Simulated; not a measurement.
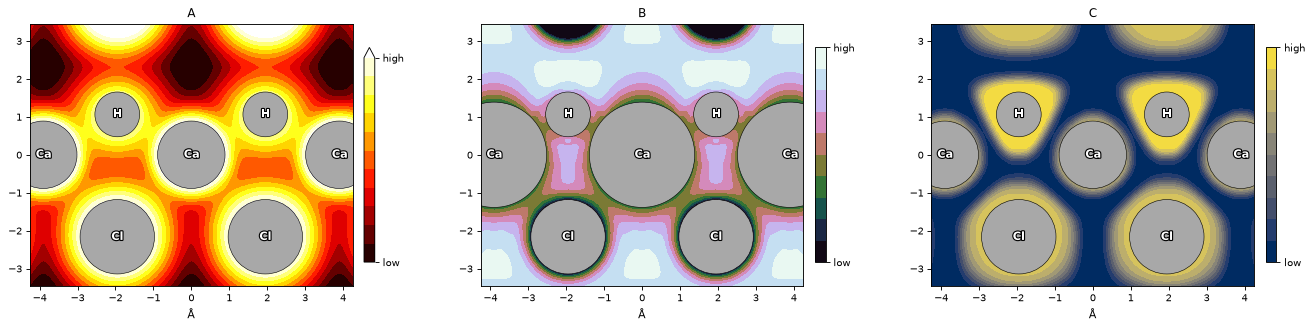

CaHCl: 3 fields on the (010) plane of the conventional cell, with unlabelled colour scales. Grey discs cover the atomic cores.

Space group Pmmn; a cell that goes back to a database of computed crystals (as listed there, or changed since), not necessarily the ambient phase; started from the AlClO-59 prototype, which need not be the ambient phase.

Theory: DFT, r2SCAN+rVV10, plane waves, PAW.

Which field does each panel show? The fields are: electron localisation function, electrostatic potential energy of an electron and valence pseudo-density.

Panel A: valence pseudo-density. Panel B: electrostatic potential energy of an electron (low next to the atoms, rising into the space between them). Panel C: electron localisation function. From the grid: Ca–H (2.22 Å): ρ at the midpoint is about 0.25 e/Å³; the ELF climbs to about 1 towards the hydrogen. Ca–Cl (2.91 Å): ρ is about 0.15 e/Å³ halfway, with its minimum of 0.13 e/Å³ about 1.3 Å from Ca; the ELF peaks at about 0.90 in the valence shell of Cl, 0.9 Å from its nucleus, and drops to about 0.05 between the two atoms: a largely ionic contact.

Cost: the r2SCAN+rVV10 single point behind this (6 atoms in its input) took 34 s of wall time on 2 threads of Arm Neoverse V1, with a peak memory of 0.83 GiB. Command: `dft run input.yaml --threads 2 --pin off --max-ram 2211MiB --backend cpu --events-out ev --progress --plain --runs-dir out`. The host was shared, and the program was a development build.
